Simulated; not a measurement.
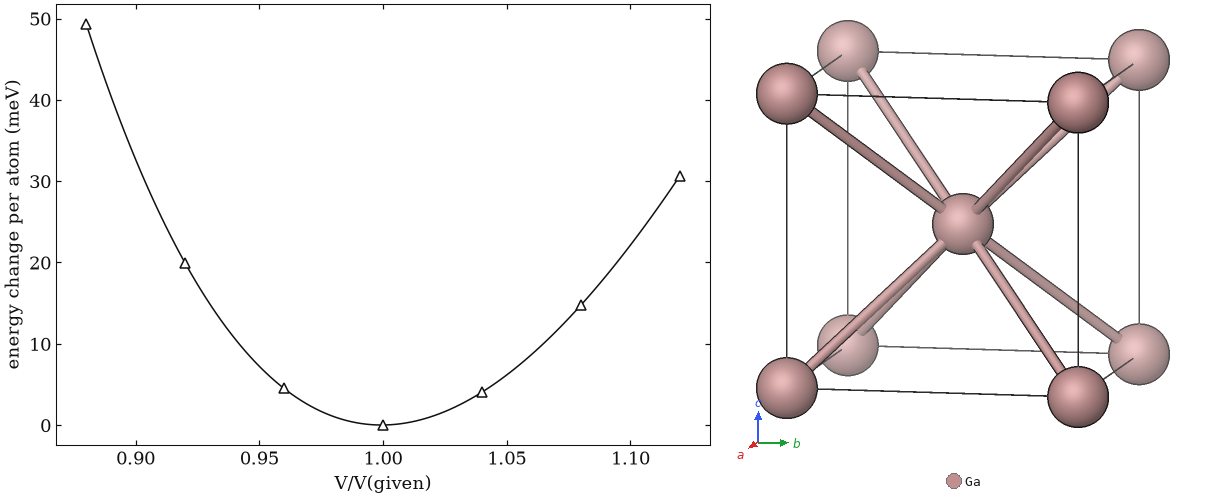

Plotted: energy change per atom against V/V(given) for Ga, space group Im-3m (No. 229). The conventional cell is drawn beside the plot.

Structure:
```yaml
crystal:
  lattice:
    - [-1.70126, 1.70126, 1.70126]
    - [1.70126, -1.70126, 1.70126]
    - [1.70126, 1.70126, -1.70126]
  atoms:
    - { symbol: Ga, position: [0.00000, 0.00000, 0.00000] }
```

Calculation: plane-wave DFT, scalar-relativistic PAW made under PBE with cores redone for the functional, no dispersion; the given relaxed cell is scaled uniformly, energy at zero smearing counts from the unscaled cell, pressure at the given Fermi-Dirac smearing is positive in compression. Level: revPBE, no spin polarisation.

| setting | value |
| --- | --- |
| wave cutoff | 420 eV |
| smearing width | 0.1 eV |
| k mesh | 15×15×15 |

V(given) is 19.70 Å³/atom.

From this curve and the settings, what does the calculation give for the pressure at the same points?

The pressure falls from 7.73 GPa at V/V(given) 0.88 to −3.65 GPa at 1.12, and changes sign near 1.00.

| V/V(given) | pressure (GPa) |
| --- | --- |
| 0.88 | 7.73 |
| 0.92 | 4.50 |
| 0.96 | 1.99 |
| 1.00 | 0.03 |
| 1.04 | −1.51 |
| 1.08 | −2.71 |
| 1.12 | −3.65 |

Run times: 7 timed runs behind this (revPBE equation of state) took 0.83 to 1.1 s of wall time each (median 1 s), on 2 threads of Arm Neoverse V1. Launch command: `dft run input.yaml --threads 2 --pin off --max-ram 5120MiB --backend cpu --events-out ev --progress --plain --runs-dir out`. The hosts were shared with other jobs. The program was a development build.
